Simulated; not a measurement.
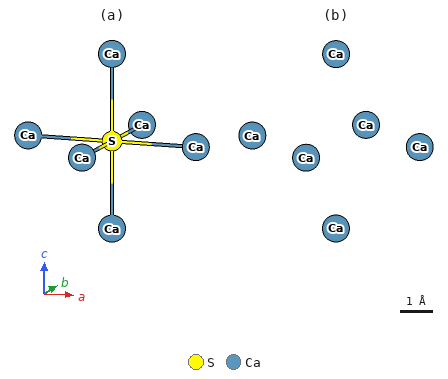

Left: perfect CaS. Right: the same region with one point defect, after relaxing the atoms in a supercell of 64 sites. The picture is a ball-and-stick view of the atoms within 3.3 Å of one point, seen slightly off an axis.

The calculation used DFT, PBEsol, PAW, plane waves. Settings: plane-wave cutoff 420 eV; k-point mesh 1 × 1 × 1; mesh shifted by (0.25, 0.25, 0.25); no spin polarisation. Fermi-Dirac smearing of 0.01 eV. The axes drawn are those of the host's conventional cell.

What kind of defect was made?

Answer. A sulfur atom is taken out (a vacancy).

The charge state of the cell is 0.

How does the lattice respond?

Answer. Around the empty S site the host had 6 Ca at 2.82 Å; after relaxation the nearest atoms are 6 Ca at 2.81 Å.

Timing: the PBEsol relaxation behind this (63 atoms in its input) needed 3.4 s of wall time on one NVIDIA GB200 GPU, with 8 threads of Arm Neoverse V2. The machine was shared, and the program was a development build.
